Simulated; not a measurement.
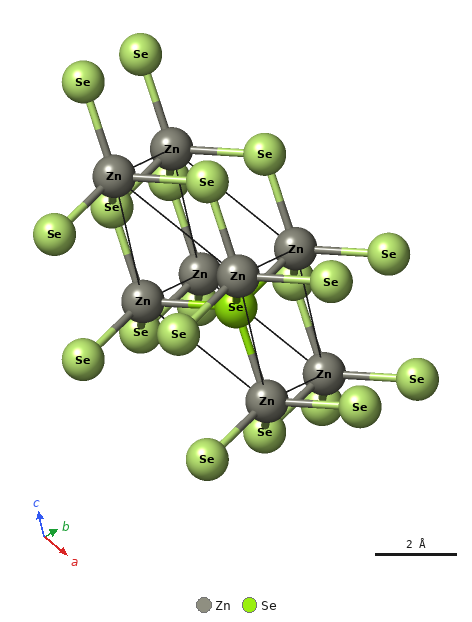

The input geometry (ball-and-stick view of the reduced cell, seen slightly off an axis; neighbours outside the cell are drawn fainter). Near neighbours in the crystal (not all of them lie inside the picture): Zn has 4 Se at 2.46 Å; Se has 4 Zn at 2.46 Å.

**Run report: ZnSe, geometry relaxation**

ZnSe (I-4m2, 2 atoms in the cell), computed with DFT, PBE, plane-wave PAW, default files, scalar-relativistic, frozen cores, no spin polarisation.

It belongs to a series of runs on one base structure; here: z stretched by +1 %, ions relaxed.

What the program printed:
```
Warning: output.stress: scf.convergence.dr2_threshold = 1e-7 eV (the SCF's general default) is looser than the 2e-10 eV advised for a printed stress (1e-10 eV for each atom of the cell: 2). What an SCF threshold leaves in a stress goes as its square root, and in the free energy as the threshold itself, and one threshold admits the most on a small cell: of the crystals measured, under no hybrid functional and no lock of the moments, on runs that ended without the residual-converged pass, on stresses that held no estimate of that error, the worst erred by over 100 MPa in a component at 1e-7 eV an atom and by under 5 at 1e-10. Every solve of this run answers to scf.convergence.dr2_threshold, and the tensor of one is reported: a single SCF on the reported geometry and on this run's grids (its basis.xc_grid and basis.ecutrho_ratio typed), with scf.convergence.dr2_threshold at 2e-10 eV or tighter, prints it and tightens no other solve. Else set scf.convergence.dr2_threshold to 2e-10 eV or tighter. The threshold is an SCF's pass mark: one that does not reach it within its budget of iterations ends unconverged, or closes short of it on a stop that the run arms, and scf.convergence.dr2_threshold's page says what that costs each kind of run
Engine: dft, x86_64-unknown-linux-gnu
Pseudopotentials: kind: paw
Pseudopotential: Zn, paw, valence charge 12, recommended cutoff 420 eV (normal), Zn.paw
Pseudopotential: Se, paw, valence charge 16, recommended cutoff 420 eV (normal), Se.paw
Functional definition: PBE
  parameter kappa = 0.804
  parameter beta = 0.06672455060314922
  exchange = pbe_x(kappa = kappa, mu = beta*pi^2/3)
  correlation = pbe_c(beta = beta)
Crystal: 2 atoms, lattice volume = 45.968 Å³
Basis set: ecut = 420 eV, 909 PW (Γ), exchange–correlation on 54×54×54 points (8 copies of the dense FFT grid, shifted against one another)
Bands: 18, of which v1, the nominal top of the filled ones, is band 14 counted from 1 (13 counted from 0)
Symmetry: 8 space group operations
Space group: I-4m2 (ITA 119), of the structure as read, at distance tolerance 3.6e-5 Å
k-points: 196 of 2197 (time reversal used)
Non-local potential: Zn, projectors of the file, l = 0: 2, l = 1: 2, l = 2: 3, l = 3: 1
Non-local potential: Se, projectors of the file, l = 0: 2, l = 1: 2, l = 2: 3, l = 3: 1
PAW form: soft (Blöchl's): semilocal exchange-correlation on the pseudo side does not see the compensation charge
PAW one-centre angular grid: Zn, 590 points (default); XC on 64 Gauss nodes
PAW one-centre angular grid: Se, 590 points (default); XC on 64 Gauss nodes
Initial density: superposition of atomic densities (neutral atoms: chi_scale 0, normalization atom), corrected by the library's trained network
Initial wavefunctions: pseudopotential atomic-orbital guess
Functional: x = pbe(κ = 0.804, μ = 0.2195149727645171), c = pbe(β = 0.06672455060314922)
SCF iter   1: F=—  HF=-8789.531895 eV  |F-HF|=—  |Δ(HF+E_count)|=         —  Δρ=8.29e-4  dr2=4.80e-4  ethr=1.77e-3  ⟨swp⟩=6.0  Hψ=18268  notcnv=0
preconditioner: auto → none  [insulator: Δε(μ)=1.228 eV  Ē_g=11.867 eV  σ=0.020 eV  W_gap=1.00  n_scr=14 (ndim 8)  ℏωp=23.2 eV  f_vac=0.124  D(μ)=0.00/eV (n_scr^D=0)  ε∞_Penn≈4.8]
SCF iter   2: F=—  HF=-8789.531719 eV  |F-HF|=—  |Δ(HF+E_count)|=   1.76e-4  Δρ=3.91e-4  dr2=3.73e-5  ethr=1.71e-6  ⟨swp⟩=2.1  Hψ=8444  notcnv=0
SCF iter   3: F=—  HF=-8789.531738 eV  |F-HF|=—  |Δ(HF+E_count)|=   1.86e-5  Δρ=1.72e-4  dr2=7.69e-6  ethr=1.33e-7  ⟨swp⟩=2.0  Hψ=5462  notcnv=0
SCF iter   4: F=—  HF=-8789.531739 eV  |F-HF|=—  |Δ(HF+E_count)|=   1.83e-6  Δρ=8.01e-5  dr2=1.20e-6  ethr=2.75e-8  ⟨swp⟩=2.0  Hψ=5096  notcnv=0
SCF iter   5: F=—  HF=-8789.531744 eV  |F-HF|=—  |Δ(HF+E_count)|=   4.03e-6  Δρ=1.44e-5  dr2=1.48e-7  ethr=4.28e-9  ⟨swp⟩=2.0  Hψ=6272  notcnv=0
SCF iter   6: F=-8789.531744 eV  HF=-8789.531743 eV  |F-HF|=8.00e-9  |Δ(HF+E_count)|=   1.60e-8  Δρ=4.16e-6  dr2=6.31e-9  ethr=3.57e-10  ⟨swp⟩=8.1  Hψ=23777  notcnv=0
SCF 1 converged in 6 iterations: F = -8789.531744 eV  dr2 = 6.31e-9
  Residual-converged pass: ⟨swp⟩=1.0  Hψ=4313  notcnv=0  max |occ|·‖R‖ = 7.1e-9 eV (tolerance 1.0e-8 eV)  dr2=6.31e-9  dr2_onsite=7.16e-9  max |Δocc| = 2.7e-24
  greatest PAW one-centre occupation: 1.000 electrons in one spin orbital (limit 2), on the Se atom at site 1 (counted from 0), in its partial waves of l = 2
relax step   1: F+E_penalty+E_count = -8789.53174350 eV  Δ(F+E_penalty+E_count) = +0.000e0 eV  max|allowed force component| = 9.021e-17 eV/Å  Δτ_max = 0.0000 Å  (6 SCF iters, accepted)
```

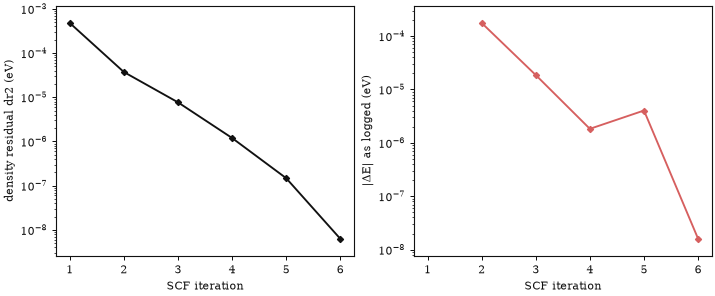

Convergence of the self-consistent field: density residual dr2 and size of the energy change against the SCF iteration. The residual falls at every step.

```
NSCF: frozen V_eff on 196 k-points
the band table was solved once a step of the walk had ended and its energy, with any forces and stress, was formed, with the checks that follow a solve (18639 applications of the Hamiltonian). They found nothing against the state; the energy, forces and stress were not computed again (output.eigenvalues in the input reference)
SCF converged after 6 iterations
Free energy (F): -8789.531744 eV
Harris-Foulkes:  -8789.531743 eV  (|F-HF|=8.00e-9)
Internal energy: -8789.531744 eV  (E = F + TS)
E sigma→0 (E₀):  -8789.531744 eV
Fermi energy:    7.282953 eV
--- Per-component energies (eV) ---
  E_band       = -384.474859
  E_kinetic    = 249.898157
  E_local      = -4405.758437  (includes V_loc(G=0)·N_el)
  E_nonlocal   = 18.447585
  E_hartree    = 2040.681090
  E_xc         = -241.373253
  E_vxc        = -150.116678  (∫ρ·V_xc dr)
  E_paw        = -3739.453446  (= ΣΔE_a)
  E_vpaw       = -178.307174  (= ΣTr[D̂ρ^β])
  E_aug_tail   = -0.000929  (compensation charges beyond the density's cutoff)
  E_ewald      = -2711.972510
  E_smearing   = -0.000000  (= −TS)
  E_closure    = -0.000000  (closes the sum)
  Σ components = -8789.531744   (vs F -8789.531744, Δ=0.00e0)
--- Forces (eV/Å), atoms counted from 1 ---
  atom   1  Zn     0.00000000    -0.00000000    -0.00000000
  atom   2  Se    -0.00000000    -0.00000000    -0.00000000
  max |Σ_I F_I| component: 9.71e-17 eV/Å
--- Stress (GPa, compression-positive) ---
        1.574223       0.000000       0.000000
        0.000000       1.574223       0.000000
        0.000000       0.000000       1.228409
  P = ⅓ Tr σ = 1.4590 GPa (14.590 kbar)
--- PAW observables at the nuclei: V_zz in 10²¹ V/m², potentials from the cell's mean, atoms counted from 1 ---
  atom   1  Zn V_zz =    -0.152257   η = 0.0000   by run symmetry: allowed   C_q = -0.4491 MHz
            electrostatic potential = -3941.818064 V   contact ρ = none
  atom   2  Se V_zz =    +0.421897   η = 0.0000   by run symmetry: allowed
            electrostatic potential = -4709.431352 V   contact ρ = none
--- Band table (eV; the first three rows and the last of 196) ---
  k-point 0: bands = ["-40.1889", "-40.1889", "-40.1873", "-40.1851", "-40.1831", "-6.5567", "0.1364", "0.1408", "0.1408", "0.5007", "0.5023", "6.6173", "6.6542", "6.6542", "7.8902", "12.4555", "12.4555", "12.4595"]
  k-point 1: bands = ["-40.1889", "-40.1889", "-40.1873", "-40.1851", "-40.1831", "-6.5185", "0.1403", "0.1451", "0.1470", "0.5002", "0.5016", "5.9825", "6.5690", "6.5957", "8.4383", "12.3910", "12.5595", "12.5616"]
  k-point 2: bands = ["-40.1889", "-40.1888", "-40.1872", "-40.1851", "-40.1831", "-6.4097", "0.1524", "0.1608", "0.1637", "0.4995", "0.5003", "4.9294", "6.4096", "6.4426", "9.0849", "12.4530", "12.8071", "12.8123"]
  k-point 195: bands = ["-40.1885", "-40.1885", "-40.1874", "-40.1852", "-40.1829", "-5.5322", "0.1871", "0.3833", "0.3888", "0.5444", "0.6832", "1.9061", "4.3640", "4.5671", "9.8267", "10.3716", "16.8910", "17.5134"]
--- Relaxed structure (1 steps of the walk, 1 accepted, 0 SCFs on fresh bases) ---
  F+E_penalty+E_count = -8789.53174350 eV   max|allowed force component| = 9.021e-17 eV/Å
  atoms:
    - { symbol: Zn, position: [0.0, 0.0, 0.0] }
    - { symbol: Se, position: [0.25, 0.25, 0.25] }
--- Löwdin populations: 2 sites ---
  site symbol       q [e]
     0     Zn     10.7673
     1     Se     17.0369
  spilling = 0.006995 (of n_electrons = 28.000000)
```

File rho_z.tsv:
```
# z_ang	rho[e/angstrom^3]
# format = dft-planar-average/11
# lattice	0.000000000	2.833800000	2.862138000
# lattice	2.833800000	0.000000000	2.862138000
# lattice	2.833800000	2.833800000	0.000000000
# sites	2
# site	30	0.000000000	0.000000000	0.000000000
# site	34	1.416900000	1.416900000	1.431069000
0.000000	1.285511e0
0.148430	1.197566e0
0.296859	9.768848e-1
0.445289	8.509789e-1
0.593718	9.335056e-1
0.742148	1.181658e0
0.890577	1.425280e0
1.039007	1.462629e0
1.187437	1.236054e0
1.335866	8.802755e-1
1.484296	5.662886e-1
1.632725	3.618723e-1
1.781155	2.472196e-1
1.929584	1.845182e-1
2.078014	1.466506e-1
2.226444	1.198058e-1
2.374873	1.003482e-1
2.523303	8.827954e-2
2.671732	8.351538e-2
2.820162	8.662325e-2
2.968591	1.004572e-1
3.117021	1.290306e-1
3.265451	1.807495e-1
3.413880	2.788973e-1
3.562310	4.659415e-1
3.710739	7.686933e-1
3.859169	1.106862e0
```

File v_z.tsv:
```
# z_ang	v_es[eV]	v_tot[eV]
# format = dft-planar-average/11
# xc	pbe
# density_cutoff_ev	1680
# datasets	Zn=:simpson_from_first_knot:soft	Se=:simpson_from_first_knot:soft
# lattice	0.000000000	2.833800000	2.862138000
# lattice	2.833800000	0.000000000	2.862138000
# lattice	2.833800000	2.833800000	0.000000000
# sites	2
# site	30	0.000000000	0.000000000	0.000000000
# site	34	1.416900000	1.416900000	1.431069000
0.000000	4.579673e-1	-1.104516e1
0.148430	-3.542982e-1	-1.218877e1
0.296859	-5.946583e-1	-1.258835e1
0.445289	-2.628469e-1	-1.227041e1
0.593718	4.666080e-1	-1.142655e1
0.742148	1.425229e0	-1.024923e1
0.890577	2.492322e0	-8.910337e0
1.039007	3.506748e0	-7.585982e0
1.187437	4.280351e0	-6.406346e0
1.335866	4.807862e0	-5.364083e0
1.484296	5.306245e0	-4.289845e0
1.632725	5.909949e0	-3.088499e0
1.781155	6.708027e0	-1.710087e0
1.929584	7.742498e0	-1.202330e-1
2.078014	8.834771e0	1.493938e0
2.226444	9.656542e0	2.765034e0
2.374873	1.006097e1	3.528318e0
2.523303	1.015193e1	3.829655e0
2.671732	1.002727e1	3.738197e0
2.820162	9.656131e0	3.305858e0
2.968591	8.885318e0	2.339079e0
3.117021	7.760189e0	7.391208e-1
3.265451	6.479922e0	-1.276538e0
3.413880	5.186574e0	-3.441253e0
3.562310	3.934392e0	-5.579696e0
3.710739	2.752490e0	-7.561491e0
3.859169	1.585630e0	-9.401003e0
```

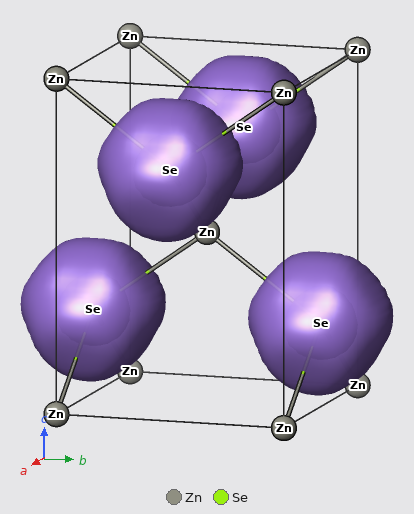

Isosurface of the electron localisation function at 0.7 (purple), seen slightly off an axis. Only the valence region is drawn (cores and ρ < 0.01 e/Å³ removed). Sticks mark near contacts. The outline is the cell set on symmetry axes. Along the contacts the grid gives the following. Zn–Se (2.46 Å): the ELF is about 0.60 at the midpoint. The fields are those of the smooth PAW valence density.

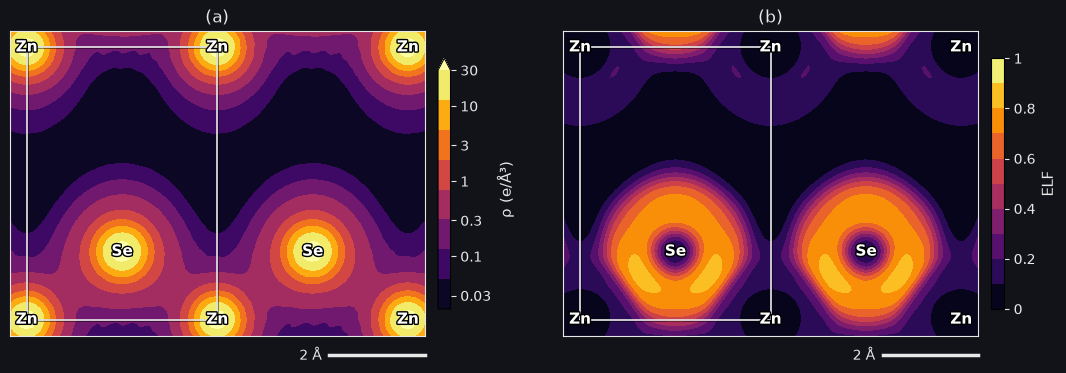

(a) valence charge density (pseudo); (b) electron localisation function on the (010) plane of the conventional cell. Atoms in the plane: Zn and Se. Zn–Se (2.46 Å): ρ at the midpoint is about 0.46 e/Å³; the ELF is about 0.60 at the midpoint. Away from the nuclei the density in this plane falls to 0.01 e/Å³ at its lowest.

This output came from the following input.

Input:
```yaml
crystal:
  lattice:
    - [0.0, 2.8338, 2.862138]
    - [2.8338, 0.0, 2.862138]
    - [2.8338, 2.8338, 0.0]
  atoms:
    - { symbol: Zn, position: [0.0, 0.0, 0.0] }
    - { symbol: Se, position: [0.25, 0.25, 0.25] }
kpoints:
  mp_grid: { grid: [13, 13, 13] }
scf:
  occupations: { method: fermi_dirac, width: 0.02 }
hamiltonian:
  xc: pbe
  pseudopotentials: { kind: paw, frozen_core: stored }
output:
  forces: true
  stress: true
  populations: true
  efg: { quadrupole_moments_barn: { Zn: 0.122 } }
  write_density: true
  write_potential: true
  elf: true
  volumetric_format: npy
relax:
  f_tol: 0.02
  max_steps: 60
```

Launch command:
```bash
dft run input.yaml --threads 1 --pin off --max-ram 3072MiB --backend cpu --events-out ev --progress --plain --runs-dir out
```

Summary:

- outcome: converged
- space group (tolerance 0.01 Å): I-4m2 (119)
- electrons treated: 28
- free energy: −8789.5317 eV
- Fermi energy: 7.283 eV
- gap on the k-point mesh: 1.24 eV
- pressure: 1.46 GPa
- final volume: 45.97 Å³
- field gradient V_zz (10²¹ V/m²): Zn −0.15, Se 0.42
- largest force (length of the vector), held atoms and coordinates included: under 0.001 eV/Å
- hardware: 1 thread of Intel Xeon @ 2.50GHz (Skylake/Cascade Lake), 189 GiB of memory available, shared host
- wall time: 70 s
- peak memory: 0.51 GiB

Notes:

The input already met the tolerances, so nothing moved. The program warns: the SCF threshold is looser than advised for the printed stress.

Remarks:

The program warns: the SCF threshold is looser than advised for the printed stress.
